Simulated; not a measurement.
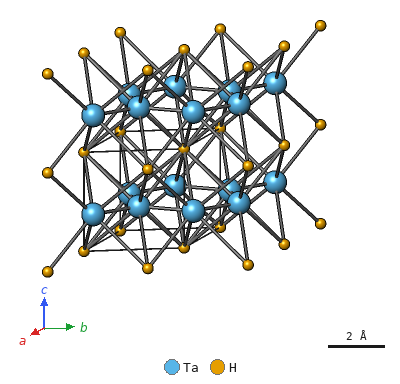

Solid Ta$_{2}$H (a generated structure, set up in P6/mmm) (coarse preliminary run), before the relaxation. Style: ball-and-stick. Shown: the cell of the calculation, repeated 2 × 2 × 2 with one cell outlined, slightly off an axis.

Computed with DFT PBE, scalar-relativistic, plane waves, PAW.

Input
```yaml
crystal:
  lattice:
    - [3.66422977, 0.0, 0.0]
    - [-1.83211489, 3.17331607, 0.0]
    - [0.0, 0.0, 3.66422981]
  atoms:
    - { symbol: Ta, position: [0.33333333, 0.66666667, 0.5] }
    - { symbol: Ta, position: [0.66666667, 0.33333333, 0.5] }
    - { symbol: H, position: [0.0, 0.0, 0.0] }
basis:
  ecutwfc: 420
kpoints:
  mp_grid: { grid: [6, 6, 6] }
hamiltonian:
  xc: pbe
scf:
  occupations: { method: gaussian, width: 0.1 }
  lower_state_search: "off"
output:
  forces: true
  stress: true
  eigenvalues: true
relax:
  adjacent_minimum: "off"
  f_tol: 0.04
  max_steps: 70
  cell: { stress_tol: 0.4 }
```

Command:
```bash
dft run input.yaml --threads 1 --pin off --max-ram 2560MiB --backend cpu --events-out ev --progress --plain --runs-dir out
```

Where does the relaxation end?

Answer. The atoms keep their places relative to the cell (all moves are under 0.005 Å). The volume changes by +15.5 %, with a = b 3.664 → 4.571 Å (+24.8 %), c 3.664 → 2.719 Å (−25.8 %). Among the contacts that change: Ta1–Ta1 3.664 → 2.719 Å, Ta1–Ta2 2.116 → 2.639 Å, Ta1–H3 2.799 → 2.969 Å. The space group stays P6/mmm (No. 191). The energy falls by 2403 meV per atom in 9 accepted moves (11 points after the start). All forces vanish by symmetry, so only the cell relaxes. The pressure goes from 61.35 to 0.06 GPa. The SCF was repeated twice at an unchanged geometry on a basis and grid sized afresh for the cell, which shifted the energy by 11.2 meV per atom at most.

History of the run:

```
step  E − E(0), meV/atom  pressure, GPa  volume, Å³/atom                      note
   0                0.00          61.35           14.202                          
   1             -791.71          34.67           15.354                          
   2            -1410.14          18.55           15.972                          
   3            -1798.97          10.69           16.118                          
   4            -2084.16           6.56           15.969                          
   5            -2278.74           5.78           15.678                          
   6            -2371.11           6.87           15.459                          
   7            -2388.97           2.26           16.004                          
   8            -2392.10          -0.08           16.326                          
   9            -2403.26           0.55           16.326  same geometry, new basis
  10            -2403.45           0.06           16.403                          
  11            -2403.47           0.06           16.403  same geometry, new basis
```

The structure at the end:

```xyz
3
Lattice="4.5711 0.0000 0.0000 -2.2856 3.9587 0.0000 0.0000 0.0000 2.7193" Properties=species:S:1:pos:R:3 pbc="T T T"
Ta    0.0000    2.6391    1.3597
Ta    2.2856    1.3196    1.3597
H     2.2856    3.9587    0.0000
```

After the run, drawn alike:

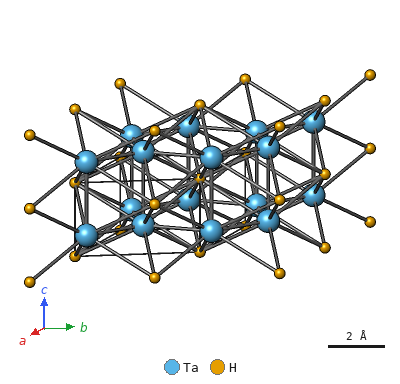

Time and hardware: the PBE cell relaxation behind this (3 atoms in its input) took 8.9 s on one thread of Intel Xeon 6975P-C (Granite Rapids), with a peak memory of 0.38 GiB. The host was shared, and the program was a development build.
